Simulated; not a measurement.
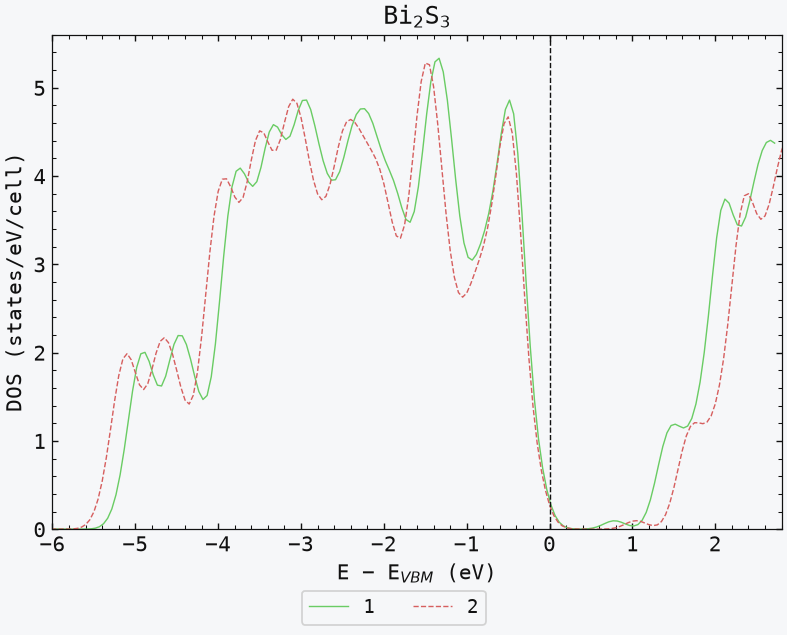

Total densities of states of Bi$_{2}$S$_{3}$, space group R-3m, 5 atoms in the cell, tetradymite type, by two methods on the same cell. The curves are built from the levels of the k mesh with Gaussians 0.3 eV wide, which also blur the band edges. Each is counted from its own valence-band top.

Which curve is which? The methods: PBE, r2SCAN.

1 is PBE; 2 is r2SCAN. PBE gives a gap of 0.74 eV and r2SCAN gives a gap of 1.01 eV.

Settings. PBE: DFT, PBE, plane waves, PAW, no spin polarisation, 8×8×8 k mesh, 420 eV cutoff, Fermi-Dirac smearing of 0.02 eV. r2SCAN: DFT, r2SCAN, plane waves, PAW, no spin polarisation, 8×8×8 k mesh, 500 eV cutoff.

Spin-orbit coupling is left out, which matters for Bi.

Wall-clock times with 5 atoms in the input: PBE single point, 5 s; r2SCAN single point, 11 s. They ran on 2 threads (processor not recorded). The times give a sense of scale, and aren't a controlled comparison. The program was a development build.
